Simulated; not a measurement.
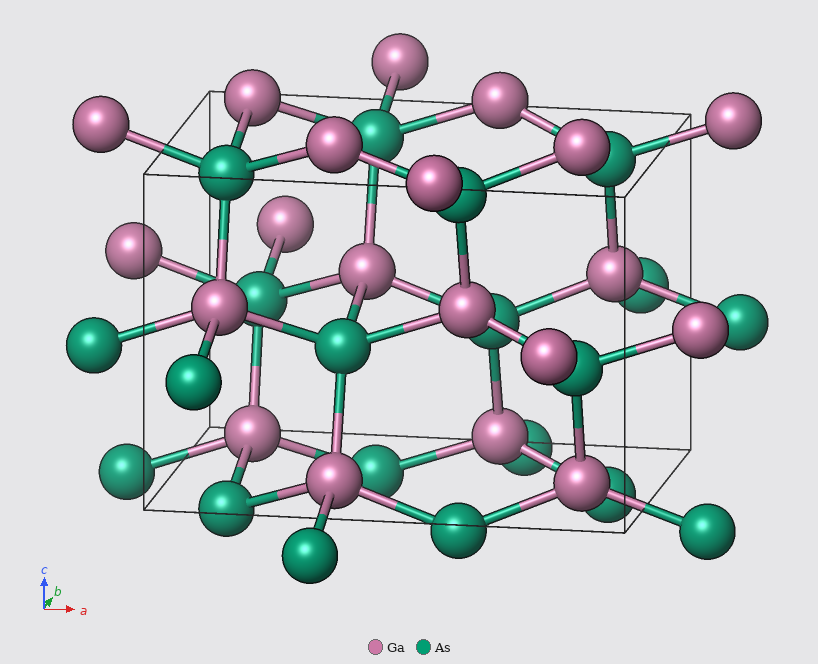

View slightly off an axis, drawn as a ball-and-stick model. One conventional unit cell is framed, with atoms on its boundary repeated. Atoms outside the box are added where they are bonded to one inside. Cell: a = 9.18 Å, b = 6.45 Å, c = 6.49 Å, α = 90.00°, β = 90.00°, γ = 90.00°.

Starting structure: a structure type filled with these elements by a generator (whether the compound takes this form wasn't checked). Earlier steps of the study may have refined or changed the cell and positions. It went into a calculation with the program.

Notes on the structure:

The formula is GaAs. Its lattice is base-centred orthorhombic, its space group Aea2 (No. 41). The cell comprises 8 formula units: 8 Ga, 8 As. Ga is linked to four As at about 2.5 to 2.6 Å. Each As atom has four Ga at about 2.5 to 2.6 Å around it. The bonds build a three-dimensional framework.

Calculation details: DFT PBE, scalar-relativistic, plane waves, PAW; a kinetic-energy cutoff of 420 eV, k-points about 0.17 Å⁻¹ apart, Gaussian smearing of 0.1 eV, no spin polarisation.

Predict the gap.

No gap: in this calculation bands cross the Fermi level.

Give the Bader charge of each element.

Ga +0.64 e; As -0.64 e.

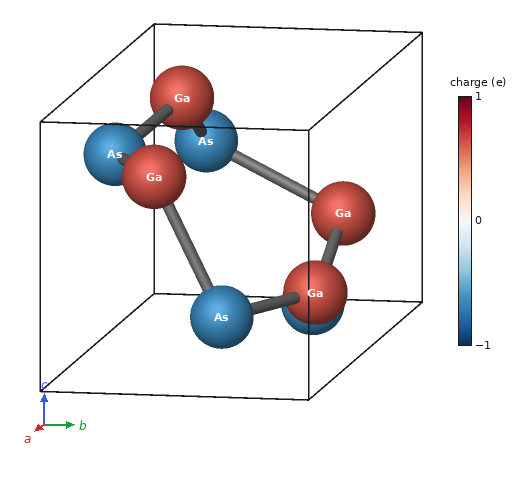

The atoms coloured by those charges. The run's cell of 8 atoms is drawn, so axes and origin can differ from the first picture.

Does this geometry sit at a stationary point of the energy?

Yes. All forces vanish to within 0.01 eV/Å. The pressure is 0.0 GPa, close to zero.

Timing: the PBE single point behind this (8 atoms in its input) took 8.2 min (wall time) on one thread of Arm Neoverse V1, with a peak memory of 1.4 GiB. The command was `dft run input.yaml --threads 1 --pin off --max-ram 2560MiB --backend cpu --events-out ev --progress --plain --runs-dir out`. The host was shared, and the program was a development build.
